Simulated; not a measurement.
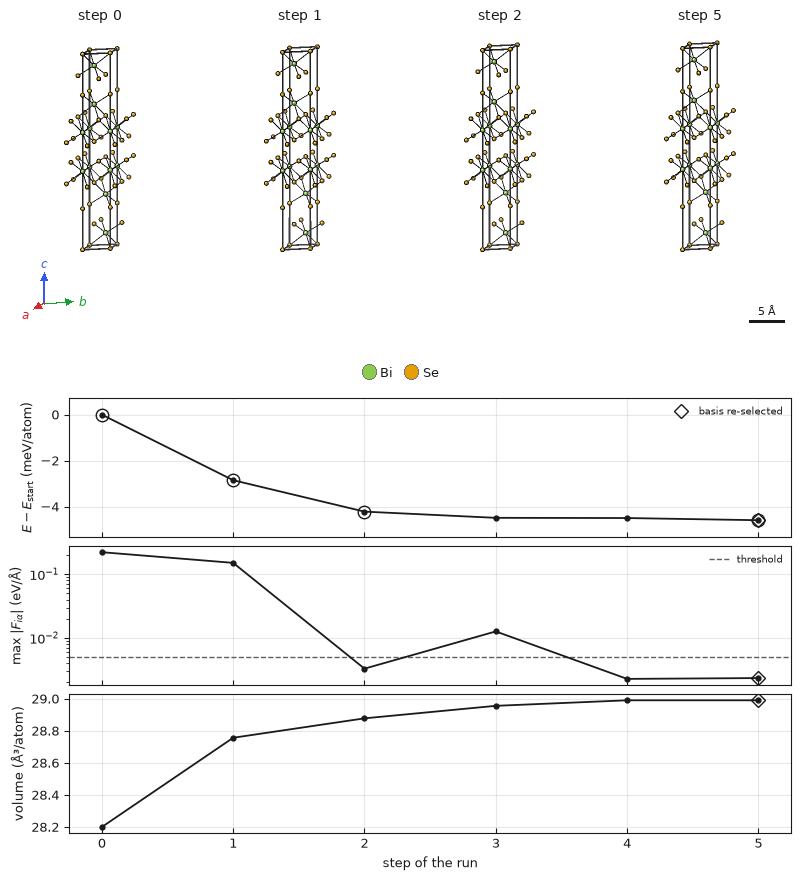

Frames of a relaxation of solid Bi2Se3 (built on the tetradymite type), marked on the history of the run. The picture is a ball-and-stick view of the conventional cell (3 times the calculation's cell), seen slightly off an axis. Lengths and directions refer to the drawn axes.

Computed with DFT, r2SCAN+rVV10, plane waves, PAW. Settings: plane-wave cutoff 500 eV; k-point mesh 6 × 6 × 6; occupations fermi dirac; smearing width 0.02 eV; no spin polarisation; cell and atoms relaxed; force threshold 0.005 eV/Å.

Describe the path.

Answer. The largest moves relative to the cell, 0.11 Å, are those of Se atoms. Largest moves by element: Se 0.11 Å, Bi 0.05 Å. Cell: a = b 4.145 → 4.142 Å (−0.1 %), c 28.430 → 29.263 Å (+2.9 %). Volume +2.8 %. Among the contacts that change: Bi–Se 2.864 → 2.854 Å, Bi–Se 3.069 → 3.074 Å. The space group stays R-3m (No. 166). Over 4 accepted moves (5 points after the start) the energy falls by 4.6 meV per atom. Largest force component: 0.22 eV/Å at the start, 0.0023 eV/Å at the end. Pressure: 0.27 GPa at the start and 0.01 GPa at the end. At 1 point the geometry stayed and the basis and grid were re-selected for the new cell (energy shift of 0.1 meV per atom at most each time). Cost: 88 s on 2 threads of AMD EPYC 7R13 Processor (Zen 3) (shared host), peak memory 1.2 GiB. Energy changes below include the shifts from bases selected anew. From step 0 to 1: Se atoms move most (0.08 Å), volume +2.0 %, energy −2.9 meV per atom. From step 1 to 2: Bi atoms move most (0.02 Å), volume +0.4 %, energy −1.4 meV per atom. From step 2 to 5: Se atoms move most (0.02 Å), volume +0.4 %, energy −0.4 meV per atom.

```csv
step,"E − E(0), meV/atom","largest force component, eV/Å","pressure, GPa","volume, Å³/atom",note
0,0.00,0.2228,0.27,28.200,
1,-2.85,0.1514,0.28,28.757,
2,-4.22,0.0033,0.01,28.878,
3,-4.49,0.0127,0.00,28.956,
4,-4.50,0.0023,0.00,28.990,
5,-4.59,0.0023,0.01,28.990,"same geometry, new basis"
```
